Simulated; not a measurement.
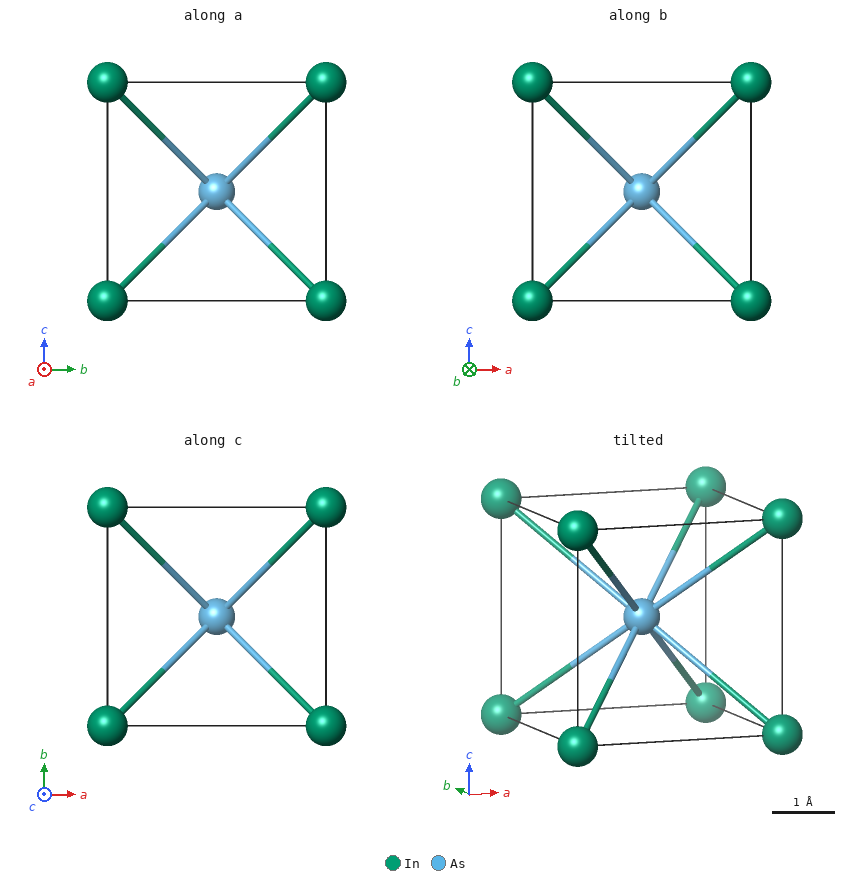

Ball-and-stick representation of a periodic structure, projected along the a axis, along the b axis, along the c axis and slightly off an axis. The conventional unit cell is outlined; an atom on or near a face, edge or corner is repeated at each equivalent position.

Lattice parameters: a = 3.537 Å, b = 3.537 Å, c = 3.537 Å, α = 90.00°, β = 90.00°, γ = 90.00°.

Q: Set out the cell and atoms as a table of Wyckoff sites.

A: Space group Pm-3m (No. 221).
```
atom  site       x       y       z
  In    1a  0.0000  0.0000  0.0000
  As    1b  0.5000  0.5000  0.5000
```

The cell started as a structure type filled with these elements by a generator (whether the compound takes this form wasn't checked). Earlier steps of the study may have refined or changed the cell and positions. The program was used for an electronic-structure calculation on it.

The PBEsol single point behind this (2 atoms in its input) took 0.9 s of wall time on 4 threads (processor not recorded). The command was `dft run input.yaml --threads 4 --pin off --max-ram 3686MiB --backend cpu --events-out ev --progress --plain --runs-dir out`. The program was a development build.
